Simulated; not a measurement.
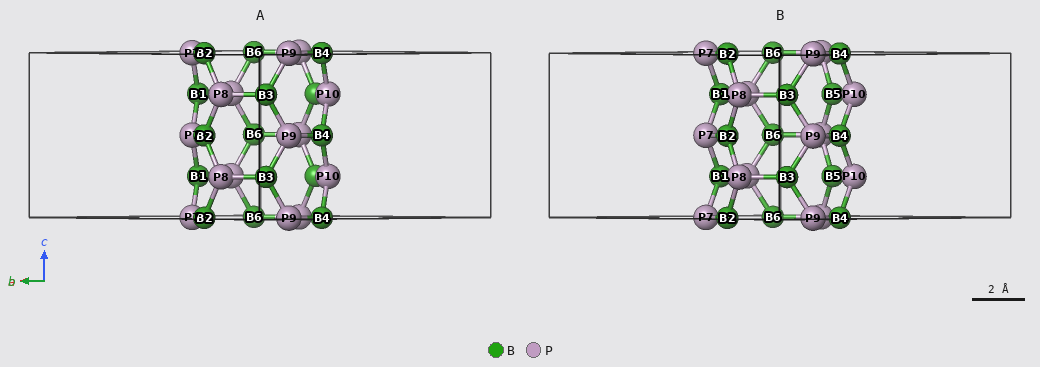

Two geometries of a wire of composition BP, drawn at one scale. One is the start of a relaxation, the other its converged end. Style: ball-and-stick. Shown: the 2 repeat of the cell, with the vacuum cut short, from a free direction.

These are results of an electronic-structure code, DFT PBE, scalar-relativistic, plane waves, PAW, not measurements. (plane-wave cutoff 420 eV; k-point mesh 1 × 1 × 14; occupations gaussian; smearing width 0.05 eV; no spin polarisation; cell relaxed at fixed a, b, alpha, beta, gamma; force threshold 0.02 eV/Å; at most 45 steps)

**Which one is relaxed?**

Structure B is the relaxed one. Case: (3,3) tube. The energy falls by 1.153 eV per cell of the calculation in 5 accepted moves (6 points after the start). Largest force component: 1.2 eV/Å at the start, 0.0036 eV/Å at the end. At 1 point the geometry stayed and the basis and grid were re-selected for the new cell (energy shift of 0.3 meV per cell of the calculation at most each time). The largest moves relative to the structure's centre, 0.24 Å, are those of P atoms. By element the largest moves are P 0.24 Å, B 0.13 Å. Along the periodic axis the drawn cell goes c 6.428 → 6.409 Å (−0.3 %). Among the contacts that change: B–P 1.818 → 1.876 Å, B–P 1.853 → 1.897 Å. Bond angles that change, for instance: B–P–B 115.6° → 105.6°, P–B–P 115.6° → 122.4°, P–B–P 120.3° → 115.3°. Cost: 33 s on 4 threads of Arm Neoverse V2 (shared host), peak memory 1.1 GiB.
